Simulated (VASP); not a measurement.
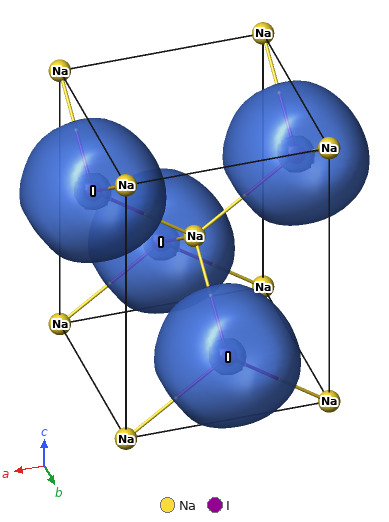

*NaI. Isosurface of the electron localisation function at 0.7 (blue), seen at an oblique angle. Only the valence region is drawn (cores and ρ < 0.01 e/Å³ removed). Sticks mark near contacts.*

Space group I-4m2; started from the zincblende prototype, which need not be the ambient phase; changed on purpose from its base cell (uniaxial x strain +1.5%).

These are results of DFT, r2SCAN, plane waves, PAW (VASP 6.6.1), not measurements.

Core electrons are frozen (PAW), and the valence fields are smoothed inside the atomic spheres.

Q: Identify the bonds, lone pairs and shells in this picture.

A: At this value the surface marks out two regions wrapped around I (the valence shell of each), counted in one cell of 4 atoms. Any copies at cell faces, edges or corners count once.

Values along some short contacts:
Na–I (3.08 Å): the ELF is about 0.80 at the midpoint; a largely ionic contact.

Q: Metal or insulator at this level of theory?

A: It is gapped, with a Kohn–Sham gap of 4.4 eV on the k-point mesh, an upper bound to the gap of this method.

Timing: the r2SCAN single point behind this (2 atoms in its input) needed 2.2 min of wall time on one MPI rank of Intel Xeon Platinum 8488C. The command was `mpirun -np 1 vasp_std`. The host was shared with other jobs, which can slow a run.
